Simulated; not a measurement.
## Two runs on AlN

System: AlN (2 atoms in the cell).
Method of run 1: DFT PBE, scalar-relativistic, plane waves, PAW, no spin polarisation.

Text and figures count atoms from 1; the logs count them from 0 in places.

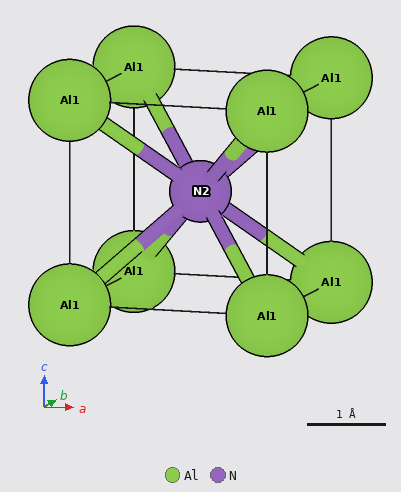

Figure 1. The structure as given in the input (ball-and-stick view of the cell of the calculation, seen slightly off an axis; atoms are numbered from 1 in the order of the input). An atom can appear more than once, as a periodic image. Near neighbours in the periodic cell (some may lie outside the picture): Al has 8 N at 2.31 Å; N has 8 Al at 2.31 Å.

Input, run 1:
```yaml
crystal:
  lattice:
    - [2.6643555061, 0.0, 0.0]
    - [0.0, 2.6643555061, 0.0]
    - [0.0, 0.0, 2.6643555061]
  atoms:
    - { symbol: Al, position: [0.0, 0.0, 0.0] }
    - { symbol: "N", position: [0.5, 0.5, 0.5] }
basis:
  ecutwfc: 420
kpoints:
  mp_grid: { grid: [6, 6, 6] }
hamiltonian:
  xc: pbe
scf:
  occupations: { method: gaussian, width: 0.05 }
output:
  forces: true
  stress: true
  eigenvalues: true
```

Command:
```bash
dft run input.yaml --threads 1 --pin off --max-ram 1228MiB --backend cpu --events-out ev --progress --plain --runs-dir out
```

Hardware: 1 thread of Intel Xeon @ 2.90GHz (Ice Lake), 192 GiB of memory available, shared host.

Output, shortened to warnings, some set-up lines, iterations and results (run 1):
```
Basis set: ecut = 420 eV, 365 PW (Γ), exchange–correlation on 36×36×36 points (8 copies of the dense FFT grid, shifted against one another)
Symmetry: 48 space group operations
k-points: 20 of 216
Initial density: superposition of atomic densities (neutral atoms: chi_scale 0, normalization atom), corrected by the library's trained network
[...]
SCF iter   1: F=—  HF=-920.769865 eV  |F-HF|=—  |Δ(HF+E_count)|=         —  Δρ=5.82e-3  dr2=7.06e-3  ethr=1.77e-3  ⟨swp⟩=5.0  Hψ=1106  notcnv=0
SCF iter   2: F=—  HF=-920.768127 eV  |F-HF|=—  |Δ(HF+E_count)|=   1.74e-3  Δρ=1.69e-3  dr2=6.21e-4  ethr=8.83e-5  ⟨swp⟩=1.2  Hψ=324  notcnv=0
SCF iter   3: F=—  HF=-920.768063 eV  |F-HF|=—  |Δ(HF+E_count)|=   6.47e-5  Δρ=4.09e-4  dr2=2.23e-5  ethr=7.77e-6  ⟨swp⟩=2.0  Hψ=210  notcnv=0
SCF iter   4: F=—  HF=-920.768071 eV  |F-HF|=—  |Δ(HF+E_count)|=   7.97e-6  Δρ=2.43e-4  dr2=1.40e-5  ethr=2.79e-7  ⟨swp⟩=2.2  Hψ=220  notcnv=0
SCF iter   5: F=—  HF=-920.768069 eV  |F-HF|=—  |Δ(HF+E_count)|=   1.81e-6  Δρ=1.25e-4  dr2=3.77e-6  ethr=1.76e-7  ⟨swp⟩=1.0  Hψ=160  notcnv=0
SCF iter   6: F=—  HF=-920.768068 eV  |F-HF|=—  |Δ(HF+E_count)|=   6.28e-7  Δρ=3.26e-5  dr2=2.54e-7  ethr=4.71e-8  ⟨swp⟩=1.1  Hψ=163  notcnv=0
SCF iter   7: F=-920.768068 eV  HF=-920.768068 eV  |F-HF|=1.94e-9  |Δ(HF+E_count)|=   3.88e-8  Δρ=3.24e-6  dr2=2.54e-9  ethr=1.25e-9  ⟨swp⟩=3.8  Hψ=444  notcnv=0
SCF 1 converged in 7 iterations: F = -920.768068 eV  dr2 = 2.54e-9
SCF converged after 7 iterations
Free energy (F): -920.768068 eV
Harris-Foulkes:  -920.768068 eV  (|F-HF|=1.94e-9)
Internal energy: -920.766273 eV  (E = F + TS)
E sigma→0 (E₀):  -920.767171 eV
Entropy (-TS):   -0.001795 eV (-0.898 meV/atom)
Fermi energy:    11.292191 eV
--- Per-component energies (eV) ---
  E_band       = 34.118914
  E_kinetic    = 154.583851
  E_local      = -173.196536  (includes V_loc(G=0)·N_el)
  E_nonlocal   = 54.519905
  E_hartree    = 63.243467
  E_xc         = -100.731518
  E_vxc        = -106.691512  (∫ρ·V_xc dr)
  E_paw        = -593.490546  (= ΣΔE_a)
  E_vpaw       = -21.583062  (= ΣTr[D̂ρ^β])
  E_aug_tail   = 0.000089  (compensation charges beyond the density's cutoff)
  E_ewald      = -325.694986
  E_smearing   = -0.001795  (= −TS)
  E_closure    = 0.000000  (closes the sum)
  Σ components = -920.768068   (vs F -920.768068, Δ=0.00e0)
--- Forces (eV/Å), atoms counted from 1 ---
  atom   1  Al    -0.00000000    -0.00000000    -0.00000000
  atom   2  N     -0.00000000    -0.00000000     0.00000000
  max |Σ_I F_I| component: 1.13e-30 eV/Å
--- Stress (GPa, compression-positive) ---
      -10.072352       0.000000      -0.000000
       -0.000000     -10.072352       0.000000
        0.000000       0.000000     -10.072352
  P = ⅓ Tr σ = -10.0724 GPa (-100.724 kbar)
```

For run 2 the input was changed thus:
```diff
-    - [2.6643555061, 0.0, 0.0]
-    - [0.0, 2.6643555061, 0.0]
-    - [0.0, 0.0, 2.6643555061]
+    - [2.4733685532, 0.0, 0.0]
+    - [0.0, 2.4733685532, 0.0]
+    - [0.0, 0.0, 2.4733685532]
-  mp_grid: { grid: [6, 6, 6] }
+  mp_grid: { grid: [8, 8, 8] }
```

How does run 2 compare with run 1?

With the same functional and potentials, run 2 lies 145.8 meV per atom higher (other lines of the input change too). The pressure goes from −10.07 to 44.48 GPa. The volume per atom goes from 9.46 to 7.57 Å³. The SCF takes 6 iterations against 7. The irreducible k-points go from 20 to 35. The plane waves at Γ go from 365 to 305.

Output, shortened to warnings, some set-up lines, iterations and results (run 2):
```
Basis set: ecut = 420 eV, 305 PW (Γ), exchange–correlation on 36×36×36 points (8 copies of the dense FFT grid, shifted against one another)
Symmetry: 48 space group operations
k-points: 35 of 512
Initial density: superposition of atomic densities (neutral atoms: chi_scale 0, normalization atom), corrected by the library's trained network
[...]
SCF iter   1: F=—  HF=-920.476187 eV  |F-HF|=—  |Δ(HF+E_count)|=         —  Δρ=2.88e-3  dr2=8.42e-4  ethr=1.77e-3  ⟨swp⟩=5.1  Hψ=1961  notcnv=0
SCF iter   2: F=—  HF=-920.476353 eV  |F-HF|=—  |Δ(HF+E_count)|=   1.66e-4  Δρ=1.60e-3  dr2=1.56e-4  ethr=1.05e-5  ⟨swp⟩=2.2  Hψ=665  notcnv=0
SCF iter   3: F=—  HF=-920.476420 eV  |F-HF|=—  |Δ(HF+E_count)|=   6.66e-5  Δρ=7.47e-4  dr2=2.61e-5  ethr=1.95e-6  ⟨swp⟩=2.2  Hψ=383  notcnv=0
SCF iter   4: F=—  HF=-920.476536 eV  |F-HF|=—  |Δ(HF+E_count)|=   1.16e-4  Δρ=1.97e-4  dr2=1.87e-6  ethr=3.26e-7  ⟨swp⟩=2.0  Hψ=405  notcnv=0
SCF iter   5: F=-920.476540 eV  HF=-920.476539 eV  |F-HF|=4.97e-8  |Δ(HF+E_count)|=   3.17e-6  Δρ=2.61e-5  dr2=3.51e-8  ethr=2.34e-8  ⟨swp⟩=2.1  Hψ=420  notcnv=0
SCF iter   6: F=-920.476540 eV  HF=-920.476540 eV  |F-HF|=1.94e-10  |Δ(HF+E_count)|=   5.47e-8  Δρ=1.76e-6  dr2=1.78e-10  ethr=4.39e-10  ⟨swp⟩=2.5  Hψ=1286  notcnv=0
SCF 1 converged in 6 iterations: F = -920.476540 eV  dr2 = 1.78e-10
SCF converged after 6 iterations
Free energy (F): -920.476540 eV
Harris-Foulkes:  -920.476540 eV  (|F-HF|=1.94e-10)
Internal energy: -920.476533 eV  (E = F + TS)
E sigma→0 (E₀):  -920.476536 eV
Entropy (-TS):   -0.000006 eV (-0.003 meV/atom)
Fermi energy:    14.608427 eV
--- Per-component energies (eV) ---
  E_band       = 53.931780
  E_kinetic    = 165.731801
  E_local      = -151.005005  (includes V_loc(G=0)·N_el)
  E_nonlocal   = 55.754639
  E_hartree    = 58.691494
  E_xc         = -104.036596
  E_vxc        = -111.026541  (∫ρ·V_xc dr)
  E_paw        = -594.768669  (= ΣΔE_a)
  E_vpaw       = -22.906084  (= ΣTr[D̂ρ^β])
  E_aug_tail   = 0.000091  (compensation charges beyond the density's cutoff)
  E_ewald      = -350.844288
  E_smearing   = -0.000006  (= −TS)
  E_closure    = 0.000000  (closes the sum)
  Σ components = -920.476540   (vs F -920.476540, Δ=0.00e0)
--- Forces (eV/Å), atoms counted from 1 ---
  atom   1  Al    -0.00000000    -0.00000000     0.00000000
  atom   2  N      0.00000000     0.00000000     0.00000000
  max |Σ_I F_I| component: 5.93e-30 eV/Å
--- Stress (GPa, compression-positive) ---
       44.478695       0.000000       0.000000
       -0.000000      44.478695       0.000000
        0.000000       0.000000      44.478695
  P = ⅓ Tr σ = 44.4787 GPa (444.787 kbar)
```

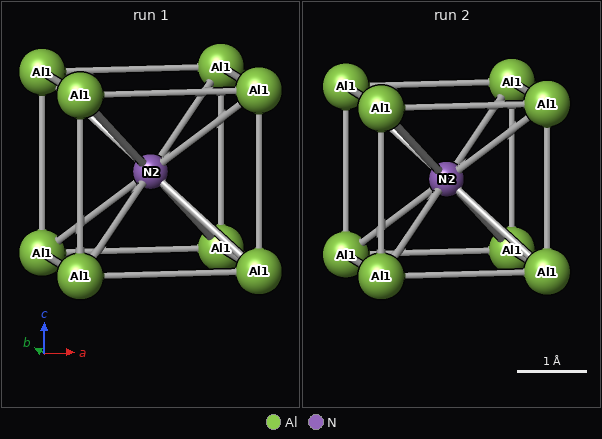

Figure 2. The two input geometries at one scale (ball-and-stick view of the cell of the calculation, seen slightly off an axis). No atom moves by more than 0.005 Å relative to the cell. The volume changes by −20.0 %, with a = b = c 2.664 → 2.473 Å (−7.2 %). Among the contacts that change: Al1–Al1 2.664 → 2.473 Å, Al1–N2 2.307 → 2.142 Å.

The two runs side by side:

| quantity | run 1 | run 2 |
| --- | --- | --- |
| outcome | converged | converged |
| free energy per atom (eV) | −460.3840 | −460.2383 |
| energy per atom, smearing taken to zero (eV) | −460.3836 | −460.2383 |
| gap on the mesh (eV) | 0.00 | 0.00 |
| pressure (GPa) | −10.07 | 44.48 |
| volume per atom (Å³) | 9.46 | 7.57 |
| largest force (eV/Å) | 0.000 | 0.000 |
| SCF iterations | 7 | 6 |
| irreducible k-points | 20 | 35 |
| plane waves at Γ | 365 | 305 |
| wall time (shared host) | 0.53 s | 0.61 s |

For run 1: The cell is under a tension of 10.1 GPa at this level, so it is not at its volume of zero pressure. For run 2: The cell is under a pressure of 44 GPa at this level, so it is not at its volume of zero pressure.
